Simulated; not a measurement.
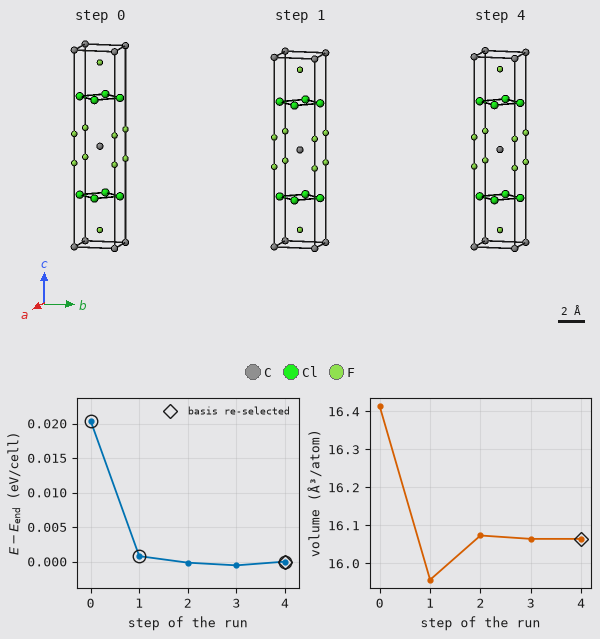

Frames of a relaxation of a crystal of CCl2F2 (built on the BaCu2S2-139 type type), marked on the history of the run. A ball-and-stick model of the conventional cell (2 times the calculation's cell), seen slightly off an axis. Lengths and directions refer to the drawn axes.

The calculation used an electronic-structure code, DFT, r2SCAN+rVV10, plane waves, PAW. (plane-wave cutoff 500 eV; k-point mesh 10 × 10 × 10; occupations fermi dirac; smearing width 0.03 eV; no spin polarisation; cell and atoms relaxed; force threshold 0.01 eV/Å; at most 120 steps)

Question: What happens along the run?

Answer: The energy falls by 20.4 meV per cell of the calculation in 3 accepted moves (4 points after the start). Largest force component: 0.083 eV/Å at the start, 0.0033 eV/Å at the end. The pressure goes from 0.60 to 0.04 GPa. At 1 point the geometry stayed and the basis and grid were re-selected for the new cell (energy shift of 0.5 meV per cell of the calculation at most each time). The largest moves relative to the cell, 0.040 Å, are those of F atoms. Cl and C stay in place. The volume changes by −2.1 %, with a = b 3.252 → 3.273 Å (+0.6 %), c 15.518 → 14.995 Å (−3.4 %). Among the contacts that change: Cl–Cl 2.300 → 2.314 Å. The space group stays I4/mmm (No. 139). Energy changes below include the shifts from bases selected anew. From step 0 to 1: F atoms move most (0.05 Å), volume −2.8 %, energy −19.6 meV per cell of the calculation. From step 1 to 4: volume +0.7 %, energy −0.8 meV per cell of the calculation.

Cost: the r2SCAN+rVV10 relaxation behind this (5 atoms in its input) needed 2.1 min of wall time on 2 threads of Arm Neoverse V1, with a peak memory of 0.87 GiB. Command: `dft run input.yaml --threads 2 --pin off --max-ram 2211MiB --backend cpu --events-out ev --progress --plain --runs-dir out`. The host was shared with other jobs. The program was a development build.
